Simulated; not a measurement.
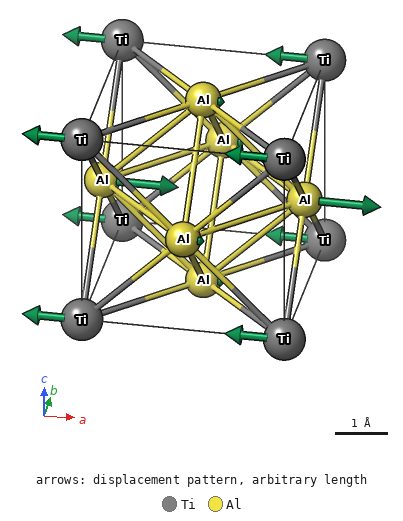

The lowest optical mode of crystalline TiAl₃ (a generated structure), space group Pm-3m (No. 221), at the zone centre. The green arrows give the relative displacements of the atoms. Style: ball-and-stick. Shown: the cell of the calculation, from a free direction.

The calculation used an electronic-structure code, DFT PBE, scalar-relativistic, plane waves, PAW. (plane-wave cutoff 420 eV; k-point mesh 12 × 12 × 12; occupations fermi dirac; smearing width 0.15 eV; no spin polarisation)

The frequencies depend somewhat on the k-mesh and the smearing.

Is the structure stable against all modes at this point?

Answer. Yes: this softest mode has a real frequency, and so have all others here. That speaks for this wave vector alone: the rest of the zone isn't judged here. This is the T₁u mode (triply degenerate; one member of the set is drawn) at 7.56 THz, the lowest optical level, infrared-active by symmetry. All motion is along a; the kinetic energy is shared as Al 54 %, Ti 46 %. In this calculation the crystal has no gap, so free carriers would screen its infrared response.

The PBE phonon run behind this took 3.9 min of wall time on one thread of AMD EPYC 9R45 (Zen 5), with a peak memory of 1.1 GiB. Command: `dft run input.yaml --threads 1 --pin off --max-ram 2560MiB --backend cpu --events-out ev --progress --plain --runs-dir out`. The host was shared, and the program was a development build.
